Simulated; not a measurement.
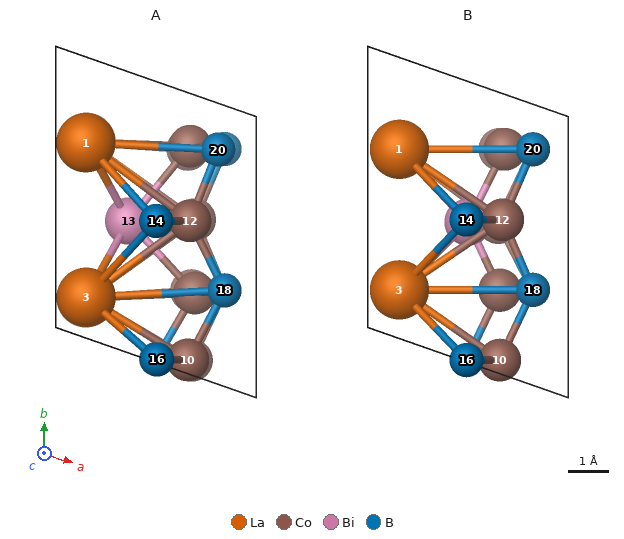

Two geometries of a defect cell of composition La4Co8BiB7, drawn at one scale. One is the start of a relaxation, the other its converged end. The picture is a ball-and-stick view of the cell of the calculation (origin shifted), seen along the c axis.

Method: DFT PBE, scalar-relativistic, plane waves, PAW. Settings: plane-wave cutoff 420 eV; k-point mesh 4 × 3 × 3; occupations gaussian; smearing width 0.05 eV; mesh shifted by (0.5, 0, 0); no spin polarisation; atoms relaxed in a fixed cell; force threshold 0.03 eV/Å; at most 40 steps.

### Which one is relaxed?

Structure A is the relaxed one. Atoms near the defect were shaken at random by about 0.05 Å in each direction, so part of the fall in energy undoes that. The Bi atom moves most: 0.70 Å roughly along [−3 −1 −1]. Largest moves by element: Bi 0.70 Å, La 0.29 Å, Co 0.23 Å, B 0.09 Å. The cell stays as it was. Among the contacts that change: B–Bi 3.473 → 2.682 Å, Bi–La 3.381 → 4.050 Å, Bi–Co 1.931 → 2.500 Å, Bi–Co 1.986 → 2.478 Å. After 7 geometry steps the energy has fallen by 8.844 eV per cell of the calculation. Largest force component: 20 eV/Å at the start, 0.0019 eV/Å at the end.

Limits of the set-up: the periodic images lie only 5.7 Å apart, so the values are limited by the cell's size; an element that often carries a moment was run without spin polarisation.

The PBE relaxation behind this (20 atoms in its input) took 1.8 min (wall time) on 8 threads of Intel Xeon Platinum 8259CL (Skylake/Cascade Lake), with a peak memory of 1.9 GiB. Launch command: `dft run input.yaml --threads 8 --pin off --max-ram 14336MiB --backend cpu --events-out ev --progress --plain --runs-dir out`. The host was shared with other jobs. The program was a development build.
